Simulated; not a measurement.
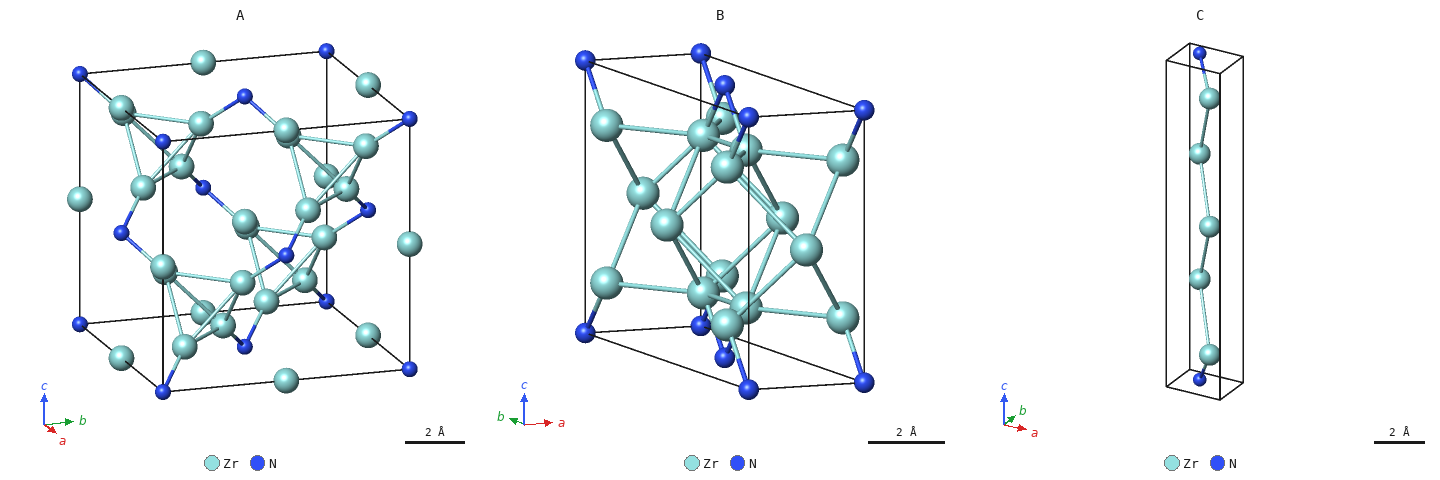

Three structures of Zr₅N, each relaxed to rest (conventional cells in solid outline, small ones repeated, each panel with its own scale). Method: DFT PBE, scalar-relativistic, plane waves, PAW, without spin polarisation.

> Give the type and space group of each panel.

A: 24 atoms a cell on a face-centred cubic lattice, F-43m; B: 12 atoms a cell on a base-centred orthorhombic lattice, Cmmm; C: 6 atoms a cell on a primitive hexagonal lattice, P-6m2.

> Which of these is lowest in energy, and how far above it do the others lie?

C, then B (+350 meV/atom) and A (+893 meV/atom), energies at zero smearing.

> Collect the results in a table.

| panel | structure | E − E(lowest) (meV/atom) | volume (Å³/atom) | gap (eV) |
| --- | --- | --- | --- | --- |
| C | P-6m2 | 0 | 19.8 | metal |
| B | Cmmm | 350 | 22.8 | metal |
| A | F-43m | 893 | 29.5 | metal |

Some of these may be structure types tried for this composition rather than known phases, and the most stable form need not be among them. Gaps are taken on the k-mesh, the band path or extra points of each run.

Timing: 3 timed runs behind this (PBE cell relaxation; inputs of 6 atoms) needed 62 s to 4 min of wall time each, on one thread of Intel Xeon Platinum 8375C (Ice Lake). The hosts were shared, so the times are rough. The program was a development build.
